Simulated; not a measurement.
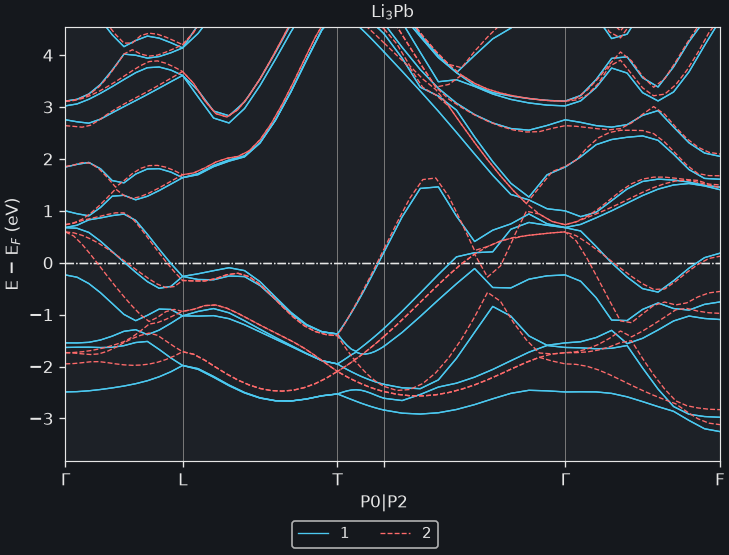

Band structures of Li₃Pb, space group R-3c (No. 167), 8 atoms in the cell, by two methods on the same cell. Each is counted from its own Fermi level.

> Which curve is which? The methods: PBE, PBE+SOC.

1 is PBE+SOC; 2 is PBE. PBE+SOC gives a metal and PBE gives a metal. Spin-orbit coupling splits levels that are degenerate without it.

Settings. PBE+SOC: DFT PBE, spin-orbit coupling, plane waves, PAW, 6×6×6 k mesh, 420 eV cutoff, Gaussian smearing of 0.1 eV. PBE: DFT PBE, scalar-relativistic, plane waves, PAW, no spin polarisation, 6×6×6 k mesh, 420 eV cutoff.

The structure is an invented one, so it need not be a known or stable phase.

Time and hardware: of two timed runs behind this (inputs of 8 atoms), the shorter needed 1.8 min of wall time and the longer 3 min, on one thread of Arm Neoverse V1. The hosts were shared with other jobs. The program was a development build.
